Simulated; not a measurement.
MoN (space group P6_3/mmc, No. 194): the geometry relaxed with the program, DFT PBE, scalar-relativistic, plane waves, PAW; the starting structure was generated, so it need not be a known form of this composition.

Space group P6_3/mmc (No. 194). a = 2.835 Å, b = 2.835 Å, c = 17.400 Å, α = 90.00°, β = 90.00°, γ = 120.00°
```
atom  site  symmetry       x       y       z
  Mo    2b      -6m2  0.0000  0.0000  0.7500
   N    4f       3m.  0.6667  0.3333  0.8272
  Mo    4f       3m.  0.3333  0.6667  0.9173
   N    2a      -3m.  0.0000  0.0000  0.0000
```

Describe the stacking along c, with columns A (0, 0), B (1/3, 2/3), C (2/3, 1/3) of the hexagonal mesh.

N(A) – Mo(C) – N(B) – Mo(A) – N(B) – Mo(C) – N(A) – Mo(B) – N(C) – Mo(A) – N(C) – Mo(B) (twelve layers in 17.40 Å).

N layers alone: ABBACC, a sequence in which some neighbouring layers lie directly above each other.

Mo: four octahedral sites and two trigonal-prismatic sites, counted in one hexagonal cell.

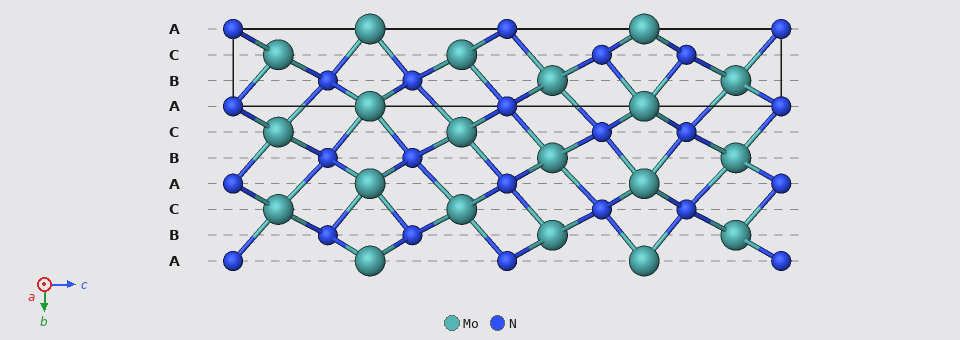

The picture looks along a close-packed row of the hexagonal mesh; c points to the right. The dashed lines mark the three columns A (0, 0), B (1/3, 2/3) and C (2/3, 1/3). The sequence starts with the first layer at or above the cell's origin.

The PBE cell relaxation behind this (12 atoms in its input) took 1.8 min of wall time on 2 threads of Intel Xeon 6975P-C (Granite Rapids), with a peak memory of 0.71 GiB. The command was `dft run input.yaml --threads 2 --pin off --max-ram 4096MiB --backend cpu --events-out ev --progress --plain --runs-dir out`. The host was shared, so the time is rough. The program was a development build.
